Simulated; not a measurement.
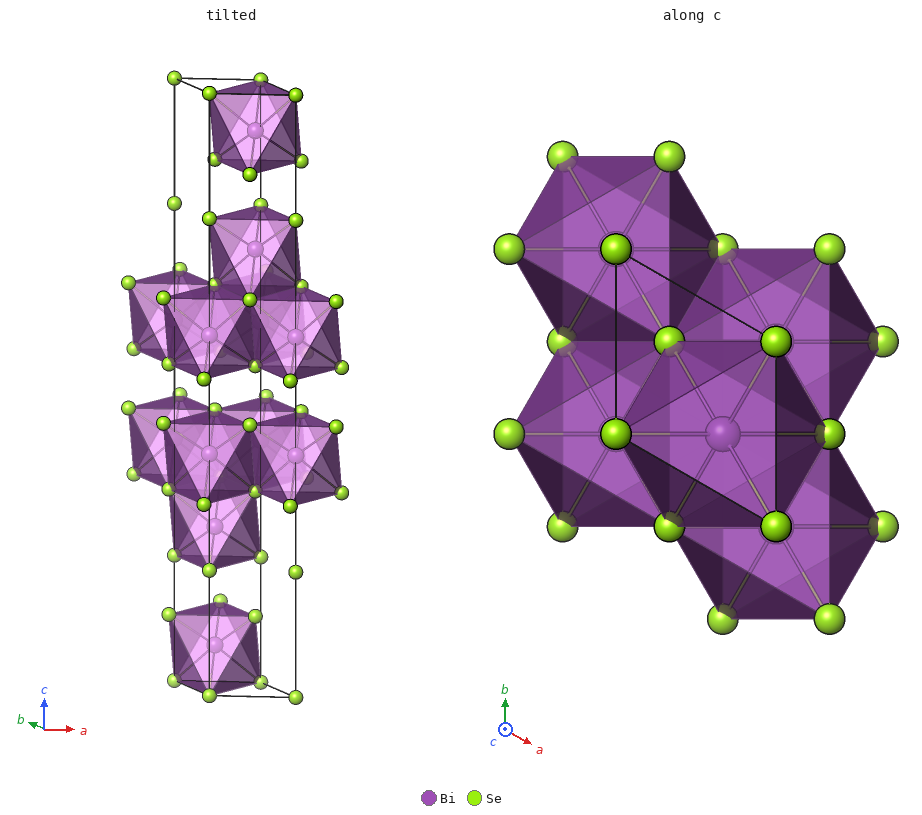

This polyhedral model is shown slightly off an axis and along the c axis. The frame is the conventional unit cell; atoms at its boundary are shown with their periodic copies. Some neighbours outside the box are added.

Bi$_{2}$Se$_{3}$, space group R-3m (No. 166), a = 3.98 Å, b = 3.98 Å, c = 28.09 Å, α = 90.00°, β = 90.00°, γ = 120.00°.

Electronic-structure method: DFT, r2SCAN with spin-orbit coupling, plane waves, PAW. Parameters: a kinetic-energy cutoff of 500 eV, k-points about 0.23 Å⁻¹ apart, Fermi-Dirac smearing of 0.02 eV, no moments seeded, so the run stays non-magnetic, spinor wavefunctions.

> How large a gap does the method give, if there is one?

A semiconductor at this level, with a gap of 0.51 eV, indirect, though the smallest direct gap is only 7 meV larger.

> Under what pressure is the structure?

The computed pressure is 8.1 GPa (compressed: it would expand). The stress isn't hydrostatic: its largest component is 8.6 GPa in size.

The model was built from a structure type filled with these elements by a generator (whether the compound takes this form wasn't checked). The cell was then strained or its atoms displaced on purpose. A calculation with the program used it as input.

At this level of theory the cell isn't at rest (compressed, at 8 GPa), so its distances can differ from those at equilibrium, the more so the softer the solid.

The run behind this (5 atoms in its input) took 29 s of wall time on one NVIDIA H100 GPU, with 2 threads of AMD EPYC 7R13 (Zen 3). The host was shared with other jobs. The program was a development build.
